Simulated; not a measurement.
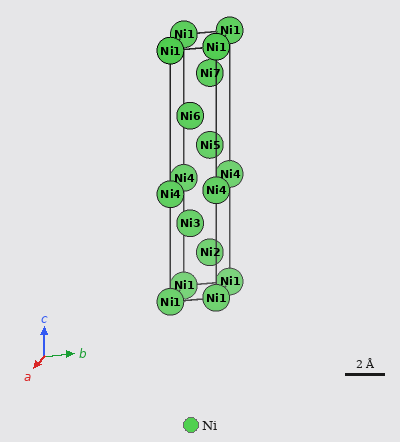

**Figure 1.** The structure (spheres-only view of the cell of the calculation, seen at an oblique angle; atoms are numbered from 1 in the order of the input).

**Single-point calculation of Ni (part 1 of 2)**

- system: Ni (7 atoms in the cell)
- method: DFT, PBEsol, plane waves, PAW, Ueff = -5 eV on Ni d, spin-polarised

The structure was built on a prototype by a generator; it need not be a known phase. Some settings of this run were made unusual or wrong on purpose. Figures and captions count atoms from 1; the log counts them from 0 in places.

Output:
```
Ni: projections on atomic orbitals take those of the free atom [Ne] 3s2 3p6 3d8 4s2, of charge +0.00 (hamiltonian.pseudopotentials.projection_atoms); the dataset's partial waves leave at most 1.6e-6 of an orbital's norm unspanned inside its sphere
Engine: dft, x86_64-unknown-linux-gnu
Pseudopotentials: kind: paw
Pseudopotential: Ni, paw, valence charge 18, recommended cutoff 420 eV (normal), Ni.paw
Functional definition: PBEsol
  exchange = pbesol_x
  correlation = pbesol_c
Crystal: 7 atoms, lattice volume = 72.711 Å³
Basis set: ecut = 420 eV, 1373 PW (Γ), exchange–correlation on 36×36×192 points (8 copies of the dense FFT grid, shifted against one another)
Bands: 79, of which v1, the nominal top of the filled ones, is band 63 counted from 1 (62 counted from 0)
Symmetry: 12 space group operations
Space group: P-3m1 (ITA 164), of the structure as read, at distance tolerance 4.2e-5 Å
Magnetic group: BNS 164.85 (UNI 1315), of the structure as read, at distance tolerance 4.2e-5 Å
k-points: 101 of 972
Non-local potential: Ni, projectors of the file, l = 0: 3, l = 1: 2, l = 2: 3, l = 3: 1
PAW form: soft (Blöchl's): semilocal exchange-correlation on the pseudo side does not see the compensation charge
PAW frozen core: Ni, regenerated for the run's functional, and the local potential with it (the file was generated under x = pbe(κ = 0.804, μ = 0.2195149727645171), c = pbe(β = 0.06672455060314922))
PAW one-centre angular grid: Ni, 590 points (default); XC on 64 Gauss nodes
Initial density: superposition of atomic densities (chi_scale 0.1, normalization cell)
Starting moments: Σ|m| = 5.04 μB on 7 of 7 sites
Initial wavefunctions: pseudopotential atomic-orbital guess
Functional: x = pbesol(κ = 0.804, μ = 0.12345679012345678), c = pbesol(β = 0.046)
iter 1 solved again at ethr=2.56e-3 eV; its pass at ethr=3.10e-3 eV (dr2=3.23e0 eV) is discarded
SCF iter   1: F=—  HF=-40655.244451 eV  |F-HF|=—  |Δ(HF+E_count)|=         —  Δρ=1.49e-1 (↑1.49e-1 ↓7.19e-2)  dr2=3.25e0  dr2_m=7.88e0  M=-0.268 μB ∫|m|=0.272 μB  β_m=0.30  ethr=2.56e-3  ⟨swp⟩=1.9  Hψ=66491  notcnv=0
preconditioner: auto → Kerker (q_TF=auto, 2.990 Å⁻¹)  [metal: Δε(μ)=0.000 eV  Ē_g=8.802 eV  σ=0.100 eV  W_gap=0.00  n_scr=18 (ndim 8)  ℏωp=36.4 eV  f_vac=0.000  D(μ)=27.56/eV (n_scr^D=702)]
spin=Collinear: Kerker preconditioning applied to the charge; magnetization (m = ρ↑ − ρ↓) channel mixes plain (no charge-response kernel on spin).
SCF iter   2: F=—  HF=-40654.065461 eV  |F-HF|=—  |Δ(HF+E_count)|=    1.18e0  Δρ=7.80e-2 (↑7.80e-2 ↓6.93e-2)  dr2=1.39e0  dr2_m=3.47e0  M=-0.078 μB ∫|m|=0.087 μB  β_m=0.30  ethr=2.56e-3  ⟨swp⟩=2.1  Hψ=24580  notcnv=0
SCF iter   3: F=—  HF=-40654.035469 eV  |F-HF|=—  |Δ(HF+E_count)|=   3.00e-2  Δρ=9.36e-2 (↑9.36e-2 ↓8.96e-2)  dr2=6.03e1  dr2_m=1.58e0  M=0.012 μB ∫|m|=0.088 μB  β_m=0.30  ethr=1.10e-3  ⟨swp⟩=2.0  Hψ=19524  notcnv=0  defer=1582
SCF iter   4: F=—  HF=-40653.746796 eV  |F-HF|=—  |Δ(HF+E_count)|=   2.89e-1  Δρ=5.56e-2 (↑5.56e-2 ↓5.24e-2)  dr2=2.09e1  dr2_m=7.29e-1  M=0.062 μB ∫|m|=0.101 μB  β_m=0.30  ethr=1.10e-3  ⟨swp⟩=2.0  Hψ=15512  notcnv=0  defer=1582
SCF iter   5: F=—  HF=-40653.695182 eV  |F-HF|=—  |Δ(HF+E_count)|=   5.16e-2  Δρ=5.33e-2 (↑5.33e-2 ↓5.26e-2)  dr2=1.43e1  dr2_m=3.46e-1  M=0.084 μB ∫|m|=0.109 μB  β_m=0.30  ethr=1.10e-3  ⟨swp⟩=2.0  Hψ=17062  notcnv=0  defer=1580
SCF iter   6: F=—  HF=-40653.666340 eV  |F-HF|=—  |Δ(HF+E_count)|=   2.88e-2  Δρ=4.58e-2 (↑4.13e-2 ↓4.58e-2)  dr2=1.10e1  dr2_m=1.69e-1  M=0.091 μB ∫|m|=0.110 μB  β_m=0.30  ethr=1.10e-3  ⟨swp⟩=2.0  Hψ=18582  notcnv=0  defer=1579
SCF iter   7: F=—  HF=-40653.577550 eV  |F-HF|=—  |Δ(HF+E_count)|=   8.88e-2  Δρ=1.73e-2 (↑1.42e-2 ↓1.73e-2)  dr2=5.50e-1  dr2_m=8.25e-2  M=0.096 μB ∫|m|=0.110 μB  β_m=0.30  ethr=1.10e-3  ⟨swp⟩=2.0  Hψ=16004  notcnv=0  defer=1585
SCF iter   8: F=—  HF=-40653.559964 eV  |F-HF|=—  |Δ(HF+E_count)|=   1.76e-2  Δρ=1.48e-2 (↑1.25e-2 ↓1.48e-2)  dr2=1.10e0  dr2_m=4.25e-2  M=0.091 μB ∫|m|=0.103 μB  β_m=0.30  ethr=4.37e-4  ⟨swp⟩=1.0  Hψ=15232  notcnv=0  defer=1585
SCF iter   9: F=—  HF=-40653.551479 eV  |F-HF|=—  |Δ(HF+E_count)|=   8.48e-3  Δρ=9.13e-3 (↑8.43e-3 ↓9.13e-3)  dr2=3.87e-1  dr2_m=2.27e-2  M=0.083 μB ∫|m|=0.094 μB  β_m=0.30  ethr=4.37e-4  ⟨swp⟩=1.0  Hψ=14720  notcnv=0  defer=1586
SCF iter  10: F=—  HF=-40653.548055 eV  |F-HF|=—  |Δ(HF+E_count)|=   3.42e-3  Δρ=7.37e-3 (↑6.39e-3 ↓7.37e-3)  dr2=3.33e-1  dr2_m=1.26e-2  M=0.075 μB ∫|m|=0.085 μB  β_m=0.30  ethr=3.07e-4  ⟨swp⟩=1.0  Hψ=14409  notcnv=0  defer=1586
SCF iter  11: F=—  HF=-40653.545387 eV  |F-HF|=—  |Δ(HF+E_count)|=   2.67e-3  Δρ=4.54e-3 (↑4.41e-3 ↓4.54e-3)  dr2=1.07e-1  dr2_m=7.28e-3  M=0.066 μB ∫|m|=0.075 μB  β_m=0.30  ethr=2.64e-4  ⟨swp⟩=1.0  Hψ=14375  notcnv=0  defer=1586
Mixer restart at iter 11: flushing history
spin-set hold released at iteration 11 (site moments contracting): the magnetisation degrees of freedom join the quasi-Newton model from the next iteration; the mixer history was flushed
SCF iter  12: F=—  HF=-40653.558440 eV  |F-HF|=—  |Δ(HF+E_count)|=   1.31e-2  Δρ=2.06e-2 (↑2.05e-2 ↓2.06e-2)  dr2=4.38e0  dr2_m=4.43e-3  M=0.057 μB ∫|m|=0.065 μB  β_m=0.07  ethr=8.46e-5  ⟨swp⟩=1.2  Hψ=14563  notcnv=0  defer=1586  recentre
SCF iter  13: F=—  HF=-40653.545689 eV  |F-HF|=—  |Δ(HF+E_count)|=   1.28e-2  Δρ=6.89e-3 (↑6.84e-3 ↓6.89e-3)  dr2=4.53e-1  dr2_m=6.31e-3  M=0.063 μB ∫|m|=0.072 μB  β_m=0.01  ethr=8.46e-5  ⟨swp⟩=1.8  Hψ=15651  notcnv=0  defer=1586
SCF iter  14: F=—  HF=-40653.544384 eV  |F-HF|=—  |Δ(HF+E_count)|=   1.30e-3  Δρ=3.19e-3 (↑3.15e-3 ↓3.19e-3)  dr2=1.06e-2  dr2_m=6.00e-3  M=0.062 μB ∫|m|=0.071 μB  β_m=0.00  ethr=8.46e-5  ⟨swp⟩=1.0  Hψ=15043  notcnv=0  defer=1586
SCF iter  15: F=—  HF=-40653.543954 eV  |F-HF|=—  |Δ(HF+E_count)|=   4.30e-4  Δρ=2.85e-3 (↑2.85e-3 ↓2.83e-3)  dr2=1.22e-3  dr2_m=5.34e-3  M=0.060 μB ∫|m|=0.069 μB  β_m=0.01  ethr=8.40e-6  ⟨swp⟩=1.0  Hψ=14347  notcnv=0  defer=1586
SCF iter  16: F=—  HF=-40653.543209 eV  |F-HF|=—  |Δ(HF+E_count)|=   7.44e-4  Δρ=2.65e-3 (↑2.65e-3 ↓2.41e-3)  dr2=1.39e-3  dr2_m=4.04e-3  M=0.057 μB ∫|m|=0.065 μB  β_m=0.06  ethr=9.64e-7  ⟨swp⟩=1.0  Hψ=14347  notcnv=0  defer=1586
SCF iter  17: F=—  HF=-40653.541756 eV  |F-HF|=—  |Δ(HF+E_count)|=   1.45e-3  Δρ=1.13e-3 (↑1.13e-3 ↓7.62e-4)  dr2=6.82e-3  dr2_m=4.65e-4  M=0.034 μB ∫|m|=0.040 μB  β_m=0.08  ethr=9.64e-7  ⟨swp⟩=1.9  Hψ=18002  notcnv=0  defer=1586
SCF iter  18: F=—  HF=-40653.541862 eV  |F-HF|=—  |Δ(HF+E_count)|=   1.06e-4  Δρ=5.76e-4 (↑5.76e-4 ↓3.86e-4)  dr2=5.15e-3  dr2_m=3.20e-5  M=0.024 μB ∫|m|=0.028 μB  β_m=0.09  ethr=9.64e-7  ⟨swp⟩=1.0  Hψ=14524  notcnv=0  defer=1586
SCF iter  19: F=—  HF=-40653.541753 eV  |F-HF|=—  |Δ(HF+E_count)|=   1.09e-4  Δρ=3.28e-4 (↑2.25e-4 ↓3.28e-4)  dr2=4.65e-4  dr2_m=1.70e-5  M=0.016 μB ∫|m|=0.019 μB  β_m=0.17  ethr=9.64e-7  ⟨swp⟩=1.0  Hψ=14477  notcnv=0  defer=1586
SCF iter  20: F=—  HF=-40653.541719 eV  |F-HF|=—  |Δ(HF+E_count)|=   3.42e-5  Δρ=2.70e-4 (↑1.65e-4 ↓2.70e-4)  dr2=1.06e-4  dr2_m=1.54e-5  M=0.012 μB ∫|m|=0.015 μB  β_m=0.30  ethr=3.69e-7  ⟨swp⟩=1.0  Hψ=14493  notcnv=0  defer=1584
SCF iter  21: F=—  HF=-40653.541737 eV  |F-HF|=—  |Δ(HF+E_count)|=   1.76e-5  Δρ=1.08e-3 (↑1.06e-3 ↓1.08e-3)  dr2=1.32e-2  dr2_m=3.19e-6  M=0.003 μB ∫|m|=0.005 μB  β_m=0.28  ethr=8.42e-8  ⟨swp⟩=2.2  Hψ=20286  notcnv=0  defer=1584  recentre
SCF iter  22: F=—  HF=-40653.541718 eV  |F-HF|=—  |Δ(HF+E_count)|=   1.92e-5  Δρ=7.06e-4 (↑6.93e-4 ↓7.06e-4)  dr2=4.48e-3  dr2_m=4.95e-6  M=0.005 μB ∫|m|=0.007 μB  β_m=0.37  ethr=8.42e-8  ⟨swp⟩=1.0  Hψ=14349  notcnv=0  defer=1584
SCF iter  23: F=—  HF=-40653.541736 eV  |F-HF|=—  |Δ(HF+E_count)|=   1.85e-5  Δρ=1.04e-3 (↑1.02e-3 ↓1.04e-3)  dr2=1.11e-2  dr2_m=2.44e-6  M=0.003 μB ∫|m|=0.004 μB  β_m=0.31  ethr=8.42e-8  ⟨swp⟩=1.1  Hψ=14437  notcnv=0  defer=1584  recentre
SCF iter  24: F=—  HF=-40653.541701 eV  |F-HF|=—  |Δ(HF+E_count)|=   3.56e-5  Δρ=4.16e-4 (↑4.07e-4 ↓4.16e-4)  dr2=2.12e-3  dr2_m=4.13e-7  M=0.001 μB ∫|m|=0.002 μB  β_m=0.23  ethr=8.42e-8  ⟨swp⟩=1.0  Hψ=14358  notcnv=0  defer=1584
SCF iter  25: F=—  HF=-40653.541693 eV  |F-HF|=—  |Δ(HF+E_count)|=   7.49e-6  Δρ=5.07e-5 (↑4.25e-5 ↓5.07e-5)  dr2=9.80e-6  dr2_m=1.36e-7  M=0.001 μB ∫|m|=0.001 μB  β_m=0.32  ethr=8.42e-8  ⟨swp⟩=1.0  Hψ=14349  notcnv=0  defer=1584
SCF iter  26: F=—  HF=-40653.541693 eV  |F-HF|=—  |Δ(HF+E_count)|=   1.62e-7  Δρ=8.38e-5 (↑8.25e-5 ↓8.38e-5)  dr2=2.12e-5  dr2_m=7.41e-8  M=0.001 μB ∫|m|=0.001 μB  β_m=0.32  ethr=7.78e-9  ⟨swp⟩=1.0  Hψ=14650  notcnv=0  defer=1584
SCF iter  27: F=—  HF=-40653.541693 eV  |F-HF|=—  |Δ(HF+E_count)|=   3.11e-8  Δρ=4.06e-5 (↑3.80e-5 ↓4.06e-5)  dr2=2.26e-5  dr2_m=1.17e-8  M=0.000 μB ∫|m|=0.000 μB  β_m=0.30  ethr=7.78e-9  ⟨swp⟩=1.0  Hψ=14349  notcnv=0  defer=1584
SCF iter  28: F=—  HF=-40653.541693 eV  |F-HF|=—  |Δ(HF+E_count)|=   7.75e-8  Δρ=1.83e-5 (↑1.83e-5 ↓1.77e-5)  dr2=8.22e-7  dr2_m=4.54e-9  M=0.000 μB ∫|m|=0.000 μB  β_m=0.29  ethr=7.78e-9  ⟨swp⟩=1.0  Hψ=14349  notcnv=0  defer=1584
SCF iter  29: F=—  HF=-40653.541693 eV  |F-HF|=—  |Δ(HF+E_count)|=   1.54e-8  Δρ=3.54e-5 (↑3.38e-5 ↓3.54e-5)  dr2=1.63e-5  dr2_m=1.28e-9  M=0.000 μB ∫|m|=0.000 μB  β_m=0.29  ethr=6.52e-10  ⟨swp⟩=1.0  Hψ=14349  notcnv=0  defer=1584
SCF iter  30: F=—  HF=-40653.541693 eV  |F-HF|=—  |Δ(HF+E_count)|=   4.15e-8  Δρ=3.77e-6 (↑3.67e-6 ↓3.77e-6)  dr2=1.63e-7  dr2_m=8.84e-10  M=0.000 μB ∫|m|=0.000 μB  β_m=0.40  ethr=6.52e-10  ⟨swp⟩=1.0  Hψ=14349  notcnv=0  defer=1584
SCF iter  31: F=—  HF=-40653.541693 eV  |F-HF|=—  |Δ(HF+E_count)|=   3.38e-9  Δρ=1.01e-5 (↑9.75e-6 ↓1.01e-5)  dr2=7.66e-7  dr2_m=2.15e-10  M=0.000 μB ∫|m|=0.000 μB  β_m=0.26  ethr=7.94e-11  ⟨swp⟩=7.5  Hψ=62450  notcnv=0  recentre
SCF iter  32: F=—  HF=-40653.541693 eV  |F-HF|=—  |Δ(HF+E_count)|=   1.37e-9  Δρ=8.99e-6 (↑8.99e-6 ↓8.86e-6)  dr2=7.37e-7  dr2_m=1.91e-10  M=0.000 μB ∫|m|=0.000 μB  β_m=0.16  ethr=1.30e-10  ⟨swp⟩=1.0  Hψ=14349  notcnv=0
SCF iter  33: F=-40653.541693 eV  HF=-40653.541693 eV  |F-HF|=1.39e-8  |Δ(HF+E_count)|=   3.14e-9  Δρ=1.20e-6 (↑1.20e-6 ↓1.10e-6)  dr2=1.42e-8  dr2_m=7.19e-11  M=0.000 μB ∫|m|=0.000 μB  ethr=7.94e-11  ⟨swp⟩=2.0  Hψ=33267  notcnv=0
SCF 1 converged in 33 iterations: F = -40653.541693 eV  dr2 = 1.42e-8
  greatest PAW one-centre occupation: 1.000 electrons in one spin orbital (limit 2), on the Ni atom at site 3 (counted from 0), in its partial waves of l = 0
```

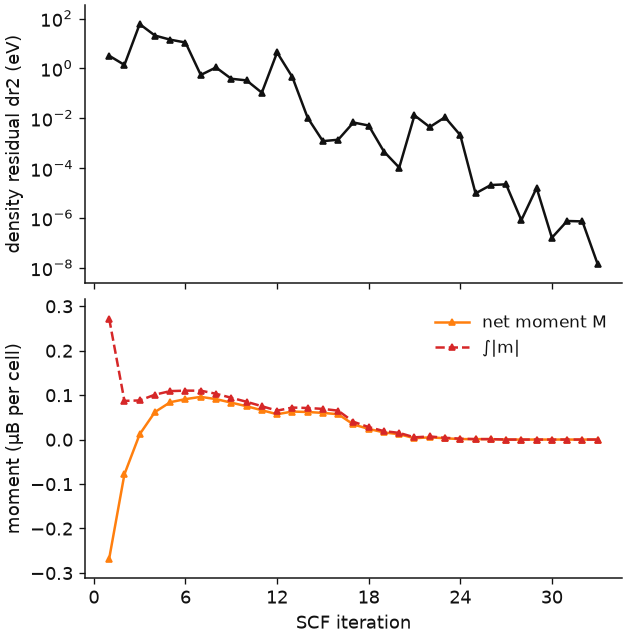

**Figure 2.** Convergence of the self-consistent field: density residual dr2 and magnetic moment against the SCF iteration. The residual falls unevenly and jumps up by a factor of two or more 9 times on the way down. The net moment goes from −0.3 to 0.0 μB per cell, and ∫|m| falls to zero.

Run time: the run behind this (7 atoms in its input) took 2.5 min of wall time on 2 threads of AMD EPYC (Zen 3), with a peak memory of 1.2 GiB. Launch command: `dft run input.yaml --threads 2 --pin off --max-ram 5120MiB --backend cpu --events-out ev --progress --plain --runs-dir out`. The host was shared with other jobs. The program was a development build.
